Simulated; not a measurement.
System: LuSb.

Input file:

```
crystal:
  lattice:
    - [3.7420225439, 0.0, 0.0]
    - [0.0, 3.7420225439, 0.0]
    - [0.0, 0.0, 3.7420225439]
  atoms:
    - { symbol: Lu, position: [0.5, 0.5, 0.5] }
    - { symbol: Sb, position: [0.0, 0.0, 0.0] }
basis:
  ecutwfc: 420
kpoints:
  mp_grid: { grid: [14, 14, 14] }
hamiltonian:
  xc: pbe
scf:
  occupations: { method: gaussian, width: 0.1 }
output:
  forces: true
  stress: true
  eigenvalues: true
  write_density: true
  write_potential: true
  elf: true
  volumetric_format: npy
relax:
  adjacent_minimum: "off"
  f_tol: 0.01
  max_steps: 80
  cell: { stress_tol: 0.05 }
```

Command:

```sh
dft run input.yaml --threads 1 --pin off --max-ram 2560MiB --backend cpu --events-out ev --progress --plain --runs-dir out
```

Below, planes, directions and counts refer to the conventional cell (a = 3.74 Å, b = 3.74 Å, c = 3.74 Å, α = 90.00°, β = 90.00°, γ = 90.00°).

The fields are those of the relaxed geometry.

Space group Pm-3m; a structure generated by program, which may or may not match a known phase.

All numbers below come from DFT PBE, scalar-relativistic, plane waves, PAW.

What can the converged valence pseudo-density and electron localisation function tell about the bonding?

Answer. Lu–Sb (3.24 Å): ρ is about 0.18 e/Å³ halfway; the ELF peaks at about 0.65 in the valence shell of Sb, 1.4 Å from its nucleus, and is about 0.45 at the midpoint.

Does the calculation make it a metal, or give it a gap?

Answer. It has no gap at the Fermi level at this level of theory.

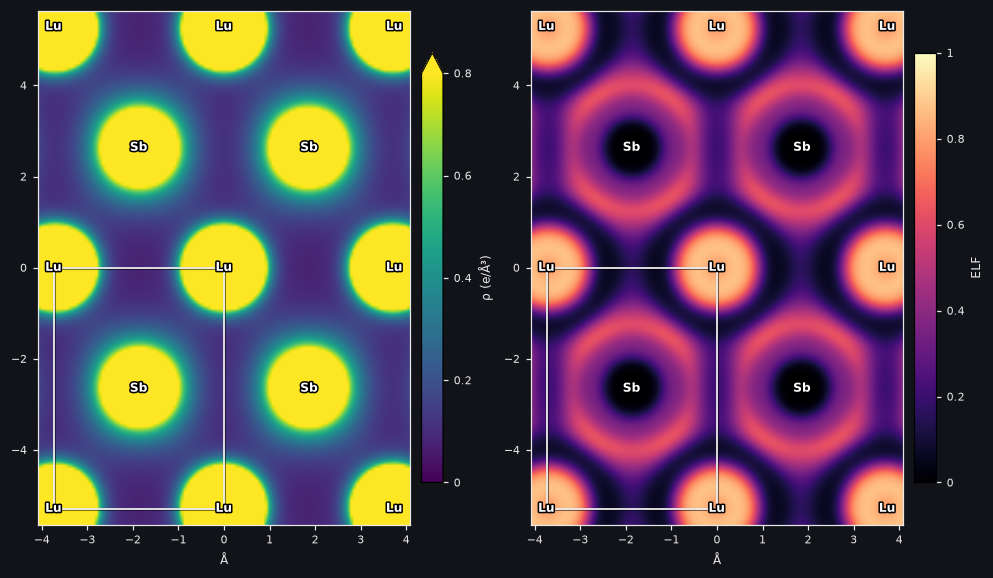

Computed valence pseudo-density and electron localisation function on the (101̄) plane of the conventional cell, in this order. 

The density is the valence pseudo-density of a PAW calculation; it isn't the true density close to the nuclei.

Cost: the PBE cell relaxation behind this (2 atoms in its input) took 33 s of wall time on one thread of Arm Neoverse V2, with a peak memory of 0.43 GiB. The host was shared with other jobs. The program was a development build.
